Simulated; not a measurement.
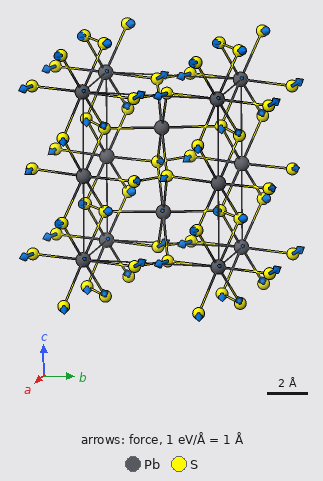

Starting geometry of a crystal of PbS$_{2}$ (built on the MgF2-58 type type) with the computed forces as blue arrows. Style: ball-and-stick. Shown: the cell of the calculation, slightly off an axis.

Case: shaken.

The calculation used DFT, PBEsol, plane waves, PAW.

The input:
```yaml
crystal:
  lattice:
    - [5.3871567646, -0.0620621426, 0.0622322973]
    - [-0.0803277063, 6.9916822033, -0.0510480805]
    - [0.1009332067, -0.0639674522, 8.7294201308]
  atoms:
    - { symbol: Pb, position: [0.505535018, 0.5046995244, 0.2471476561] }
    - { symbol: Pb, position: [0.0009439949, -0.0050007696, -0.0008480623] }
    - { symbol: S, position: [0.6430034214, 0.0954161057, 0.2500997975] }
    - { symbol: S, position: [0.3582787072, 0.9019530248, 0.2551914183] }
    - { symbol: S, position: [0.1535649798, 0.4027995396, -0.0052639635] }
    - { symbol: S, position: [0.8455143671, 0.5954083705, -0.0006490337] }
    - { symbol: Pb, position: [0.5071283267, 0.4968555741, 0.750050691] }
    - { symbol: Pb, position: [-0.0021418464, 0.0004311427, 0.4976981794] }
    - { symbol: S, position: [0.6594866943, 0.0988264588, 0.7464526499] }
    - { symbol: S, position: [0.3479915711, 0.9095303195, 0.7590501878] }
    - { symbol: S, position: [0.15248096, 0.4022908321, 0.5005759514] }
    - { symbol: S, position: [0.8542941785, 0.5943832815, 0.507462572] }
kpoints:
  mp_grid: { grid: [4, 4, 2] }
hamiltonian:
  xc: pbesol
scf:
  occupations: { method: fermi_dirac, width: 0.05 }
relax:
  f_tol: 0.01
  cell: {}
  max_steps: 120
```

### What follows when this structure is relaxed?

It isn't relaxed: the largest force vector, on S6, is 1.01 eV/Å. The final displacements have little in common with the starting forces (cosine between the two patterns 0.04). After 11 accepted moves (15 points after the start) the energy has fallen by 0.593 eV per cell of the calculation. The largest force component goes from 0.84 to 0.0054 eV/Å. The pressure goes from −0.25 to 0.01 GPa. The line search rejected the trial steps at points 7, 11, 13 of the run, counted from 0. The SCF was repeated once at an unchanged geometry on a basis and grid sized afresh for the cell, which shifted the energy by 2.2 meV per cell of the calculation at most. The largest moves relative to the cell, 0.94 Å, are those of S4 and S5. S5 goes roughly along [0 −1 1]. Largest moves by element: S 0.94 Å, Pb 0.70 Å. The drawn cell changes as follows: a 5.388 → 5.141 Å (−4.6 %), b 6.992 → 6.915 Å (−1.1 %), c 8.730 → 8.023 Å (−8.1 %), α 90.8° → 90.0°, β 88.7° → 90.0°, γ 91.3° → 90.0°; the volume changes by −13.2 %. Near-neighbour distances that change, for instance: Pb2–S6 2.898 → 3.171 Å, Pb8–S11 2.912 → 3.171 Å, Pb8–S10 3.077 → 2.870 Å, Pb1–S3 2.973 → 3.171 Å. Bond angles that change, for instance: Pb1–S5–Pb2 111.9° → 146.9°, Pb1–S4–Pb2 112.7° → 146.9°, Pb7–S12–Pb8 114.4° → 146.9°. The space group (tolerance 0.01 Å) goes from P1 (No. 1) to P2_12_12_1 (No. 19).

The PBEsol relaxation behind this (12 atoms in its input) took 58 s (wall time) on one NVIDIA H100 GPU, with 2 threads of AMD EPYC 7R13 (Zen 3). The host was shared with other jobs. The program was a development build.
